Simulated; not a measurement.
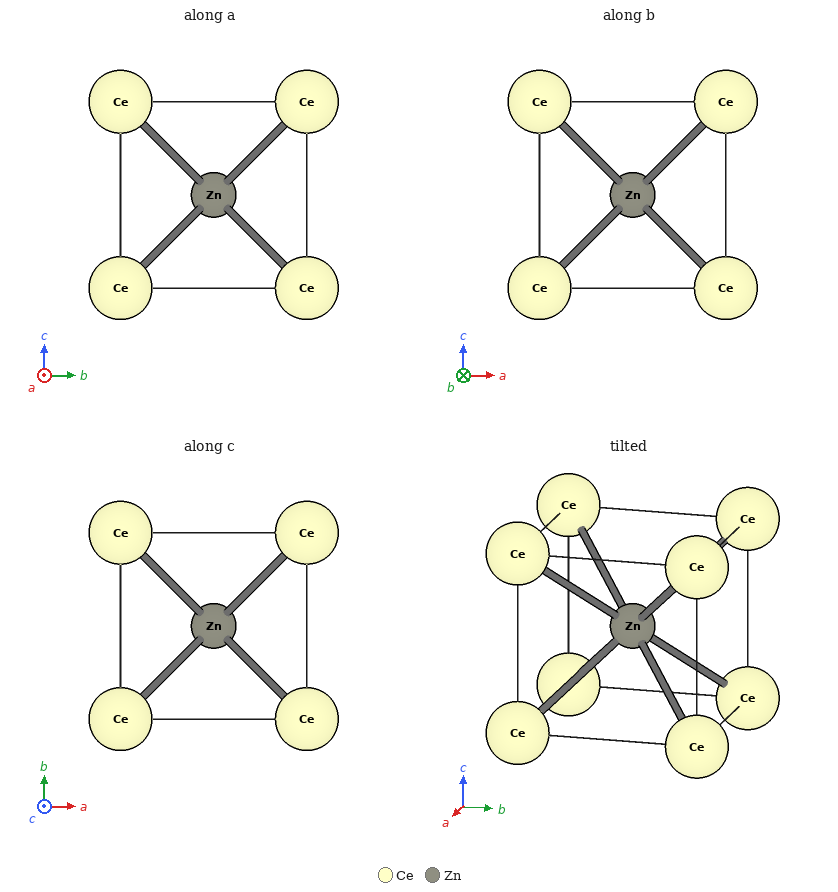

This ball-and-stick model is shown along the a axis, along the b axis, along the c axis and slightly off an axis. Lines trace the edges of the conventional unit cell.

Lattice parameters: a = 3.6970 Å, b = 3.6970 Å, c = 3.6970 Å, α = 90.000°, β = 90.000°, γ = 90.000°.

> Give the atomic positions as a CIF with its space group and independent sites.

```cif
data_structure
_symmetry_space_group_name_H-M 'P m -3 m'
_symmetry_Int_Tables_number 221
_cell_length_a 3.6970
_cell_length_b 3.6970
_cell_length_c 3.6970
_cell_angle_alpha 90.000
_cell_angle_beta 90.000
_cell_angle_gamma 90.000
_cell_volume 50.53
loop_
_atom_site_label
_atom_site_type_symbol
_atom_site_symmetry_multiplicity
_atom_site_Wyckoff_symbol
_atom_site_fract_x
_atom_site_fract_y
_atom_site_fract_z
_atom_site_occupancy
Ce1 Ce 1 a 0.0000 0.0000 0.0000 1
Zn1 Zn 1 b 0.5000 0.5000 0.5000 1
```

It derives from a structure type known for this compound. Earlier steps of the study, as a rule a relaxation of our own, may have changed the cell and positions, so they can lie some per cent off the listed ones. It went into a calculation with the program.

The PBE+U single point behind this (2 atoms in its input) needed 4 s of wall time on 4 threads of Intel Xeon Platinum 8259CL (Skylake/Cascade Lake), with a peak memory of 0.5 GiB. Command: `dft run input.yaml --threads 4 --pin off --max-ram 9216MiB --backend cpu --events-out ev --progress --plain --runs-dir out`. The host was shared, so the time is rough. The program was a development build.
